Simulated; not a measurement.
# Band-structure calculation, with input and output: VBiO (part 2 of 2)

The same run, continued: VBiO (6 atoms in the cell); DFT with PBE, PAW plane waves, spin–orbit coupling; cutoff 420 eV, 5×5×3 k-mesh, Gaussian smearing of 0.1352 eV. The structure is a generated one, with these elements put on the sites of a known structure type; it need not be a known phase.

Geometry of the input (Å; fractional positions):
```
3.6746  0.0000  0.0000
0.0000  3.6746  0.0000
0.0000  0.0000  6.9591
Bi 0.0000  0.5000  0.1700
Bi 0.5000  0.0000  0.8300
O  0.0000  0.0000  0.0000
O  0.5000  0.5000  0.0000
V  0.0000  0.5000  0.6450
V  0.5000  0.0000  0.3550
```

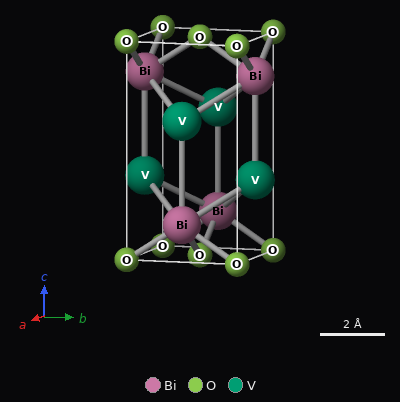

Figure 1. The structure as given in the input (ball-and-stick view of the cell of the calculation, seen slightly off an axis).

**Output, continued**
```
SCF iter   1: F=—  HF=-31827.126838 eV  |F-HF|=—  |Δ(HF+E_count)|=         —  Δρ=3.72e-3  dr2=3.43e-3  dr2_m=3.03e-3  ethr=9.39e-6  |M|=3.26e-3 ∫|m|=6.13e0 μB  |m|>n=0.0e0 m-floor=0.0e0 τ_xc=1.3e-1 mc-row=0.0e0  β_m=1.00  ⟨swp⟩=2.8  Hψ=40533  notcnv=0
preconditioner: auto → Kerker (q_TF=auto, 2.585 Å⁻¹)  [metal: Δε(μ)=0.031 eV  Ē_g=14.504 eV  σ=0.135 eV  W_gap=0.13  n_scr=36 (ndim 8)  ℏωp=27.6 eV  f_vac=0.000  D(μ)=6.10/eV (n_scr^D=58)]
spin=Noncollinear: Kerker preconditioning applied to the charge; magnetization (m_x, m_y, m_z) channels mix plain (no charge-response kernel on spin).
SCF iter   2: F=—  HF=-31827.148739 eV  |F-HF|=—  |Δ(HF+E_count)|=   2.19e-2  Δρ=2.53e-3  dr2=6.09e-4  dr2_m=1.40e-3  ethr=5.04e-6  |M|=3.02e-3 ∫|m|=6.11e0 μB  |m|>n=0.0e0 m-floor=0.0e0 τ_xc=7.7e-2 mc-row=0.0e0  β_m=1.00  ⟨swp⟩=2.0  Hψ=7370  notcnv=0
SCF iter   3: F=—  HF=-31827.159835 eV  |F-HF|=—  |Δ(HF+E_count)|=   1.11e-2  Δρ=1.77e-3  dr2=3.53e-4  dr2_m=6.93e-4  ethr=8.95e-7  |M|=2.79e-3 ∫|m|=6.11e0 μB  |m|>n=0.0e0 m-floor=0.0e0 τ_xc=6.7e-2 mc-row=0.0e0  β_m=1.00  ⟨swp⟩=2.0  Hψ=7879  notcnv=0
SCF iter   4: F=—  HF=-31827.165841 eV  |F-HF|=—  |Δ(HF+E_count)|=   6.01e-3  Δρ=1.25e-3  dr2=4.81e-5  dr2_m=3.48e-4  ethr=5.19e-7  |M|=2.80e-3 ∫|m|=6.11e0 μB  |m|>n=0.0e0 m-floor=0.0e0 τ_xc=5.8e-2 mc-row=0.0e0  β_m=1.00  ⟨swp⟩=2.0  Hψ=10387  notcnv=0
SCF iter   5: F=—  HF=-31827.168071 eV  |F-HF|=—  |Δ(HF+E_count)|=   2.23e-3  Δρ=8.87e-4  dr2=5.15e-5  dr2_m=1.75e-4  ethr=7.08e-8  |M|=2.68e-3 ∫|m|=6.11e0 μB  |m|>n=0.0e0 m-floor=0.0e0 τ_xc=5.0e-2 mc-row=0.0e0  β_m=0.30  ⟨swp⟩=2.0  Hψ=10586  notcnv=0
SCF iter   6: F=—  HF=-31827.169186 eV  |F-HF|=—  |Δ(HF+E_count)|=   1.11e-3  Δρ=6.23e-4  dr2=1.41e-5  dr2_m=8.62e-5  ethr=7.08e-8  |M|=2.46e-3 ∫|m|=6.11e0 μB  |m|>n=0.0e0 m-floor=0.0e0 τ_xc=4.4e-2 mc-row=0.0e0  β_m=1.00  ⟨swp⟩=2.0  Hψ=8308  notcnv=0
SCF iter   7: F=—  HF=-31827.169691 eV  |F-HF|=—  |Δ(HF+E_count)|=   5.05e-4  Δρ=4.40e-4  dr2=6.31e-6  dr2_m=4.23e-5  ethr=2.07e-8  |M|=2.35e-3 ∫|m|=6.11e0 μB  |m|>n=0.0e0 m-floor=0.0e0 τ_xc=3.8e-2 mc-row=0.0e0  β_m=1.00  ⟨swp⟩=2.0  Hψ=10560  notcnv=0
SCF iter   8: F=—  HF=-31827.169973 eV  |F-HF|=—  |Δ(HF+E_count)|=   2.82e-4  Δρ=3.11e-4  dr2=2.78e-7  dr2_m=2.11e-5  ethr=9.29e-9  |M|=2.26e-3 ∫|m|=6.11e0 μB  |m|>n=0.0e0 m-floor=0.0e0 τ_xc=3.7e-2 mc-row=0.0e0  β_m=1.00  ⟨swp⟩=2.0  Hψ=10602  notcnv=0
SCF iter   9: F=—  HF=-31827.170114 eV  |F-HF|=—  |Δ(HF+E_count)|=   1.41e-4  Δρ=2.19e-4  dr2=1.27e-7  dr2_m=1.05e-5  ethr=4.09e-10  |M|=2.18e-3 ∫|m|=6.11e0 μB  |m|>n=0.0e0 m-floor=0.0e0 τ_xc=3.7e-2 mc-row=0.0e0  β_m=1.00  ⟨swp⟩=2.0  Hψ=11448  notcnv=0
SCF iter  10: F=—  HF=-31827.170186 eV  |F-HF|=—  |Δ(HF+E_count)|=   7.14e-5  Δρ=1.55e-4  dr2=8.83e-8  dr2_m=5.22e-6  ethr=1.86e-10  |M|=2.10e-3 ∫|m|=6.11e0 μB  |m|>n=0.0e0 m-floor=0.0e0 τ_xc=3.6e-2 mc-row=0.0e0  β_m=1.00  ⟨swp⟩=2.0  Hψ=11448  notcnv=0
SCF iter  11: F=—  HF=-31827.170222 eV  |F-HF|=—  |Δ(HF+E_count)|=   3.63e-5  Δρ=1.10e-4  dr2=6.48e-9  dr2_m=2.64e-6  ethr=1.30e-10  |M|=2.03e-3 ∫|m|=6.11e0 μB  |m|>n=0.0e0 m-floor=0.0e0 τ_xc=3.6e-2 mc-row=0.0e0  β_m=1.00  ⟨swp⟩=10.0  Hψ=44368  notcnv=0
SCF iter  12: F=—  HF=-31827.170240 eV  |F-HF|=—  |Δ(HF+E_count)|=   1.81e-5  Δρ=7.81e-5  dr2=5.98e-9  dr2_m=1.33e-6  ethr=9.52e-12  |M|=1.96e-3 ∫|m|=6.11e0 μB  |m|>n=0.0e0 m-floor=0.0e0 τ_xc=3.6e-2 mc-row=0.0e0  β_m=0.30  ⟨swp⟩=10.0  Hψ=41299  notcnv=0
Mixer restart at iter 12: flushing history
spin-set hold released at iteration 12 (site moments contracting): the magnetisation degrees of freedom join the quasi-Newton model from the next iteration; the mixer history was flushed
SCF iter  13: F=—  HF=-31827.170249 eV  |F-HF|=—  |Δ(HF+E_count)|=   9.13e-6  Δρ=5.55e-5  dr2=3.78e-9  dr2_m=6.72e-7  ethr=8.79e-12  |M|=1.92e-3 ∫|m|=6.11e0 μB  |m|>n=0.0e0 m-floor=0.0e0 τ_xc=3.6e-2 mc-row=0.0e0  β_m=0.65  ⟨swp⟩=9.4  Hψ=39546  notcnv=0
SCF iter  14: F=-31827.170258 eV  HF=-31827.170258 eV  |F-HF|=5.05e-8  |Δ(HF+E_count)|=   9.38e-6  Δρ=8.54e-6  dr2=6.64e-8  dr2_m=2.01e-8  ethr=5.56e-12  |M|=1.75e-3 ∫|m|=6.11e0 μB  |m|>n=0.0e0 m-floor=0.0e0 τ_xc=3.6e-2 mc-row=0.0e0  ⟨swp⟩=10.1  Hψ=44224  notcnv=0
WARN: the starting moments' order was not kept: 1 of 2 changed their angle to site 5 by over 35° and 1, that site among them, did not, counting a site from 0.1 of the cell's largest site moment. The largest that changed, site 4 (counted from 0, in the order of the report's site_moments_nc_mub), started with 2.00e0 μB and closes with 2.6e0 μB. The net magnetisation is 1.7e-3 μB in size, at most 0.1 of the 4 μB that the starting moments add up to as vectors. The SCF closed on another magnetic arrangement than the starting moments describe; that does not show which of the two is lower. This SCF took its magnetisation from a saved state (the deck's checkpoint.read, a session's seed or a resume), or from the single point or search that the run made first, and not from the starting moments. Where the run's atoms have moved since that state, how it is taken is a key of its own (checkpoint.density_extrapolation: follow_atoms, where typed, takes the whole of its magnetisation to them with its atoms, but for some exceptions; the density_extrapolation keyword of a session's seed is the same key). To be rid of a resumed run's state, run its deck in a fresh run directory. To be rid of the state of a single point that the run made first, give starting moments in the input or, where a deck that gives them still makes one, type scf.lower_state_search: off. To try another start, run it without that state.
SCF 1 converged in 14 iterations: F = -31827.170258 eV  dr2 = 6.64e-8
  greatest PAW one-centre occupation: 0.999 electrons in one spin orbital (limit 2), on the V atom at site 4 (counted from 0), in its partial waves of l = 0
NSCF: frozen V_eff on 71 k-points
SCF converged after 14 iterations
Magnetization: |M| = 0.0017 μB,  M = (+0.0001, -0.0017, -0.0001) μB
Absolute magnetization: 6.1129 μB (∫|m|, with the PAW one-centre terms)
  site 0: m = (+0.0000, -0.0000, +0.0003) μB, |m| = 0.0003 μB  (R = 0.90 Å)
  site 1: m = (+0.0000, -0.0000, -0.0003) μB, |m| = 0.0003 μB  (R = 0.90 Å)
  site 2: m = (+0.0000, -0.0000, -0.0000) μB, |m| = 0.0000 μB  (R = 0.90 Å)
  site 3: m = (+0.0000, -0.0000, -0.0000) μB, |m| = 0.0000 μB  (R = 0.90 Å)
  site 4: m = (+0.0000, -0.0014, -2.5687) μB, |m| = 2.5687 μB  (R = 1.20 Å)
  site 5: m = (+0.0000, -0.0000, +2.5687) μB, |m| = 2.5687 μB  (R = 1.20 Å)
Free energy (F): -31827.170258 eV
Harris-Foulkes:  -31827.170258 eV  (|F-HF|=5.05e-8)
Internal energy: -31827.114675 eV  (E = F + TS)
E sigma→0 (E₀):  -31827.142467 eV
Entropy (-TS):   -0.055583 eV (-9.264 meV/atom)
Fermi energy:    14.898999 eV
--- Per-component energies (eV) ---
  E_band       = -377.349460
  E_kinetic    = 1645.356349
  E_local      = -5496.360389  (includes V_loc(G=0)·N_el)
  E_nonlocal   = 1151.552502
  E_hartree    = 2096.154952
  E_xc         = -712.305538
  E_vxc        = -809.257124  (∫ρ·V_xc dr)
  E_paw        = -23967.348094  (= ΣΔE_a)
  E_vpaw       = -1060.950599  (= ΣTr[D̂ρ^β])
  E_aug_tail   = 0.004424  (compensation charges beyond the density's cutoff)
  E_ewald      = -6544.168881
  E_smearing   = -0.055583  (= −TS)
  E_closure    = 0.000000  (closes the sum)
  Σ components = -31827.170258   (vs F -31827.170258, Δ=0.00e0)
--- Forces (eV/Å), atoms counted from 1 ---
  atom   1  Bi    -0.00000143    -0.00000988     4.91603285
  atom   2  Bi     0.00000133     0.00000831    -4.91604969
  atom   3  O     -0.00000110     0.00003402     0.00008641
  atom   4  O     -0.00000036     0.00001168     0.00008255
  atom   5  V      0.00000044    -0.00001976    -2.29224539
  atom   6  V      0.00000061    -0.00002602     2.29242120
  max |Σ_I F_I| component: 3.28e-4 eV/Å
--- Stress (GPa, compression-positive) ---
       27.519988       0.000002      -0.000003
        0.000002      27.520002       0.000002
       -0.000003      -0.000022      27.843795
  P = ⅓ Tr σ = 27.6279 GPa (276.279 kbar)
--- Band table (eV; the first three rows and the last of 75) ---
  k-point 0: bands = ["-49.9961", "-49.9960", "-47.5616", "-47.5616", "-24.2492", "-24.2491", "-23.9158", "-23.9157", "-23.6521", "-23.6520", "-21.8158", "-21.8157", "-21.3446", "-21.3446", "-21.1444", "-21.1443", "-10.4638", "-10.4638", "-10.3303", "-10.3303", "-10.3274", "-10.3274", "-10.2771", "-10.2771", "-7.8603", "-7.8603", "-7.6493", "-7.6492", "-7.4648", "-7.4648", "-7.3740", "-7.3740", "-7.3500", "-7.3500", "-7.2874", "-7.2874", "-7.2686", "-7.2686", "-3.5964", "-3.5963", "1.9856", "1.9857", "4.7647", "4.7648", "6.6783", "6.6783", "7.1599", "7.1599", "10.1319", "10.1320", "10.1647", "10.1647", "10.6070", "10.6070", "10.7412", "10.7413", "12.1394", "12.1395", "13.3818", "13.3820", "13.5195", "13.5196", "14.1339", "14.1339", "14.2447", "14.2448", "14.4729", "14.4731", "14.7432", "14.7432", "15.3495", "15.3498", "15.5436", "15.5436", "15.9215", "15.9215", "16.8374", "16.8375", "16.9167", "16.9167", "17.3554", "17.3555"]
  k-point 1: bands = ["-49.9961", "-49.9960", "-47.5617", "-47.5616", "-24.2492", "-24.2491", "-23.9158", "-23.9158", "-23.6521", "-23.6520", "-21.8158", "-21.8158", "-21.3447", "-21.3446", "-21.1444", "-21.1444", "-10.4637", "-10.4637", "-10.3303", "-10.3303", "-10.3278", "-10.3278", "-10.2765", "-10.2765", "-7.8603", "-7.8603", "-7.6491", "-7.6491", "-7.4648", "-7.4648", "-7.3740", "-7.3740", "-7.3489", "-7.3489", "-7.2857", "-7.2857", "-7.2686", "-7.2686", "-3.5964", "-3.5963", "1.8763", "1.8764", "5.0662", "5.0663", "6.6761", "6.6761", "7.1557", "7.1557", "9.7695", "9.7696", "10.1217", "10.1218", "10.3852", "10.3853", "10.6044", "10.6044", "12.6627", "12.6629", "13.4499", "13.4501", "13.4553", "13.4555", "13.9264", "13.9265", "14.1822", "14.1822", "14.4729", "14.4730", "15.2682", "15.2684", "15.3141", "15.3141", "15.8005", "15.8007", "16.1575", "16.1575", "16.6451", "16.6451", "16.8376", "16.8378", "17.2800", "17.2802"]
  k-point 2: bands = ["-49.9961", "-49.9960", "-47.5617", "-47.5616", "-24.2492", "-24.2491", "-23.9158", "-23.9158", "-23.6521", "-23.6520", "-21.8158", "-21.8158", "-21.3447", "-21.3446", "-21.1444", "-21.1444", "-10.4637", "-10.4637", "-10.3303", "-10.3303", "-10.3278", "-10.3278", "-10.2765", "-10.2765", "-7.8603", "-7.8603", "-7.6491", "-7.6491", "-7.4648", "-7.4648", "-7.3740", "-7.3740", "-7.3489", "-7.3489", "-7.2857", "-7.2857", "-7.2686", "-7.2686", "-3.5964", "-3.5963", "1.8763", "1.8764", "5.0662", "5.0663", "6.6761", "6.6761", "7.1557", "7.1557", "9.7695", "9.7696", "10.1217", "10.1218", "10.3852", "10.3853", "10.6044", "10.6044", "12.6627", "12.6629", "13.4499", "13.4501", "13.4553", "13.4555", "13.9264", "13.9265", "14.1822", "14.1822", "14.4729", "14.4730", "15.2682", "15.2684", "15.3141", "15.3141", "15.8005", "15.8007", "16.1575", "16.1575", "16.6451", "16.6451", "16.8376", "16.8378", "17.2800", "17.2802"]
  k-point 74: bands = ["-49.9954", "-49.9954", "-47.5610", "-47.5609", "-24.2547", "-24.2546", "-23.9148", "-23.9147", "-23.6582", "-23.6582", "-21.8220", "-21.8219", "-21.3517", "-21.3517", "-21.1429", "-21.1428", "-10.4704", "-10.4704", "-10.3396", "-10.3396", "-10.3157", "-10.3157", "-10.2929", "-10.2929", "-8.0030", "-8.0030", "-7.6946", "-7.6946", "-7.4231", "-7.4231", "-7.3666", "-7.3666", "-7.3353", "-7.3353", "-7.2976", "-7.2976", "-6.4326", "-6.4326", "-4.0020", "-4.0020", "2.1149", "2.1150", "4.6056", "4.6057", "6.1578", "6.1578", "8.0774", "8.0775", "8.6660", "8.6661", "8.9824", "8.9825", "10.2232", "10.2233", "10.8798", "10.8798", "12.9849", "12.9850", "13.4608", "13.4609", "13.5800", "13.5802", "13.9911", "13.9913", "14.1134", "14.1135", "14.6957", "14.6959", "14.9693", "14.9694", "15.1933", "15.1934", "16.0233", "16.0235", "16.2715", "16.2717", "16.4561", "16.4563", "16.9272", "16.9274", "17.2024", "17.2026"]
--- Löwdin populations: 6 sites ---
  site symbol       q [e]
     0     Bi     14.2673
     1     Bi     14.2673
     2      O      6.7889
     3      O      6.7889
     4      V     12.6777
     5      V     12.6776
  spilling = 0.007830 (of n_electrons = 68.000000)
--- Bader charges: 6 sites ---
  site symbol  charge [e]  shift [e]  m_x [muB]  m_y [muB]  m_z [muB]
     0     Bi      0.7887     0.0009     0.0000     0.0000     0.1348
     1     Bi      0.7887     0.0009     0.0000    -0.0001    -0.1348
     2      O     -1.1738     0.0004     0.0000    -0.0001     0.0000
     3      O     -1.1738     0.0004     0.0000    -0.0001     0.0000
     4      V      0.3851     0.0013     0.0000    -0.0016    -2.7862
     5      V      0.3851     0.0013     0.0000    -0.0001     2.7862
  estimated error of the sums over rays = 5.1e-4 e
```

**Results in brief**

| quantity | value |
| --- | --- |
| outcome | converged |
| space group (tolerance 0.01 Å) | P4/nmm (129) |
| electrons treated | 68 |
| free energy | −31827.1703 eV |
| Fermi energy | 14.899 eV |
| net moment of the cell | 0.00 μB |
| integrated absolute moment | 6.11 μB |
| pressure | 27.63 GPa |
| electronic character | metal |
| largest force (length of the vector) | 4.916 eV/Å |
| hardware | 2 threads of Intel Xeon @ 2.90GHz (Ice Lake), 10 GiB of memory available, shared host |
| wall time | 3.4 min (CPU time 7.3 min) |
| peak memory | 1.4 GiB |

**Notes**

Warnings of the run: the SCF threshold is looser than advised for the printed stress. The cell is under a pressure of 28 GPa at this level, so it is not at its volume of zero pressure.
